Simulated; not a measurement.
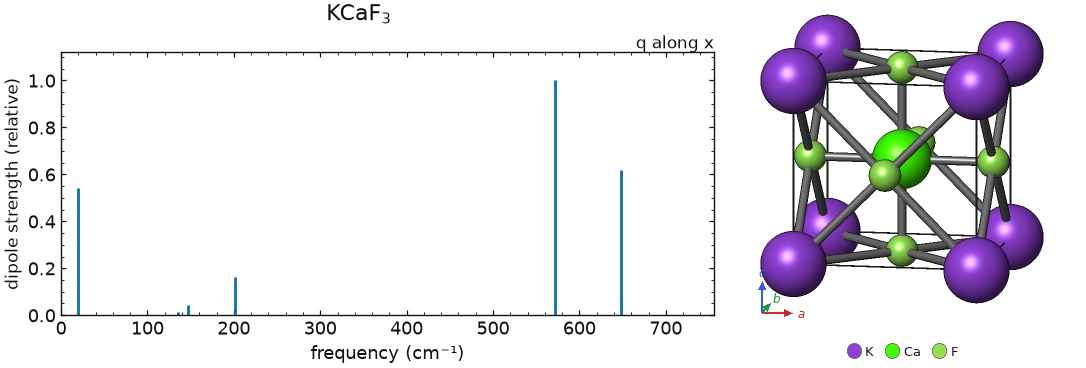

The picture above shows the polar optical modes, transverse and longitudinal, approaching the zone centre along x for KCaF₃, space group Pm-3m (No. 221) (cell built by us, not taken from a database). The spectrum is scaled to its strongest line. Modes with imaginary frequency are left out of the spectrum. The conventional cell is drawn beside the plot.

Starting cell:
```
CELL_PARAMETERS angstrom
4.20230 0.00000 0.00000
0.00000 4.20230 0.00000
0.00000 0.00000 4.20230
ATOMIC_POSITIONS crystal
K 0.00000 0.00000 0.00000
Ca 0.50000 0.50000 0.50000
F 0.50000 0.50000 0.00000
F 0.50000 0.00000 0.50000
F 0.00000 0.50000 0.50000
```

Calculation: optical phonons of an insulator on the approach to the zone centre along x, y and z with the field of polar modes, imaginary frequencies are negative; plane waves with PAW datasets. Level: PBEsol, no spin polarisation.

wave cutoff 420 eV; k mesh 6×6×6; occupations fixed; pressure 10.4 GPa.

Q: Which of the stronger lines are transverse and which longitudinal?

A: The transverse (TO, twofold) lines lie at 19.9, 146.4 and 572.3 and the longitudinal (LO) ones at 201.8 and 647.9 cm⁻¹, the same along x, y and z by the cubic symmetry.

Cost: the PBEsol phonon run behind this took 3.1 min of wall time on one thread of Intel Xeon at 2.5 GHz (Skylake/Cascade Lake), with a peak memory of 0.84 GiB. Launch command: `dft run input.yaml --threads 1 --pin off --max-ram 2560MiB --backend cpu --events-out ev --progress --plain --runs-dir out`. The host was shared, and the program was a development build.
